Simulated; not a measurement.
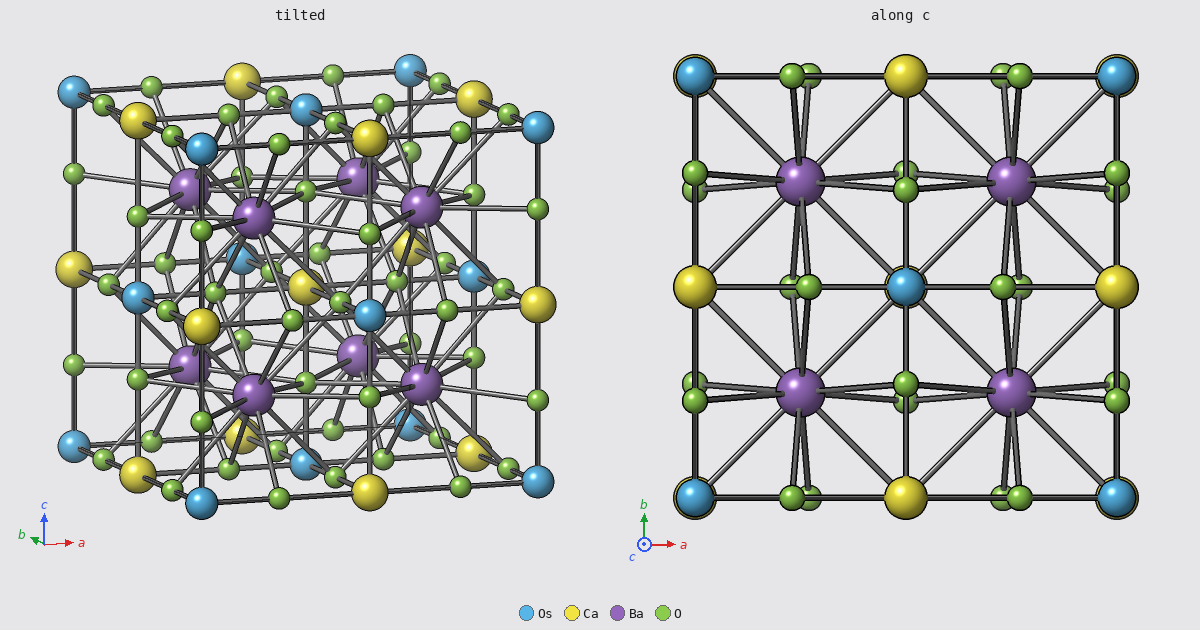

A ball-and-stick rendering, viewed slightly off an axis and along the c axis. One conventional unit cell is outlined, and atoms on its boundary appear in each equivalent place. Cell: a = 8.45 Å, b = 8.45 Å, c = 8.45 Å, α = 90.00°, β = 90.00°, γ = 90.00°.

The geometry is that of a generated cell, made by putting these elements into a known structure type (the compound may or may not exist in this form), without relaxation. It was the input of a calculation with the program.

### Caption:

The material is Ba2CaOsO6. Symmetry: Fm-3m (No. 225), face-centred cubic lattice. Its structure type: double perovskite (elpasolite, K₂NaAlF₆ type). Atoms per cell: 40 (8 Ba, 4 Ca, 4 Os, 24 O). About every Os there are six O in an octahedral arrangement at about 1.9 Å. The neighbours of Ca are six O in an octahedral arrangement at about 2.3 Å. Around each Ba lie twelve O in a cuboctahedral arrangement at about 3.0 Å. Each O has four Ba, one Os and one Ca in a distorted octahedral arrangement (about 3.0 Å to Ba, 1.9 Å to Os, 2.3 Å to Ca). With all bonds counted the structure is a three-dimensional framework. Leaving out the bonds to Ba and Ca, what remains is separate OsO6 groups.

All computed values are from the program, DFT, PAW plane waves, LDA+U, spin-orbit. Settings: plane-wave cutoff 420 eV, k-points about 0.32 Å⁻¹ apart, Fermi-Dirac smearing of 0.017 eV, U_eff = 1.03 eV on Os d, no moments seeded, so the run stays non-magnetic, spinor wavefunctions.

### Does it come out as a metal, or with a gap?

No gap: in this calculation bands cross the Fermi level.

### What charge does Bader's analysis assign to each element?

Ba +1.54 e; Ca +1.50 e; Os +2.31 e; O -1.15 e.

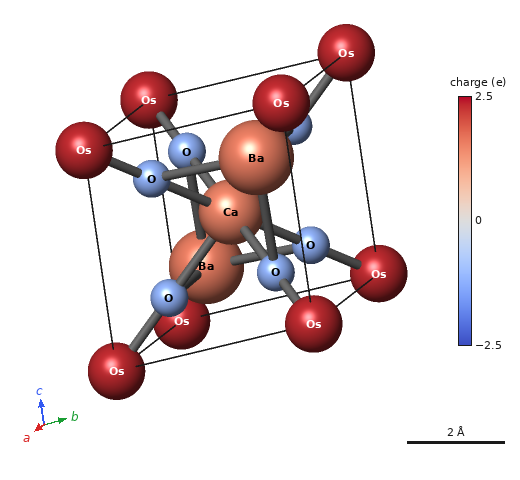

The atoms coloured by those charges. The run's cell of 10 atoms is drawn, so axes and origin can differ from the first picture.

### Is the structure in equilibrium?

No. The largest force is 0.63 eV/Å, on O. The pressure is -10.8 GPa, so the cell would contract.

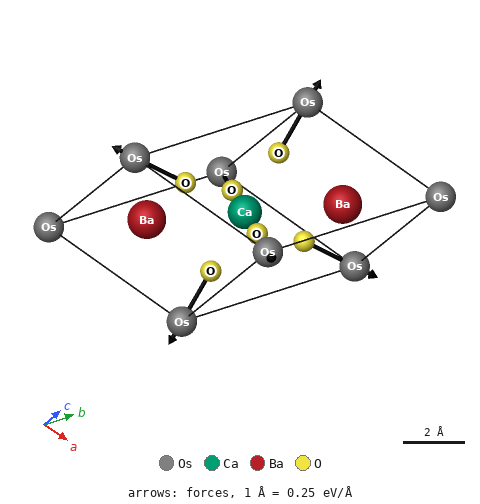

The forces as arrows. The run's cell of 10 atoms is drawn, so axes and origin can differ from the first picture.

The run behind this (10 atoms in its input) took 75 s of wall time on 4 threads (processor not recorded). The program was a development build.
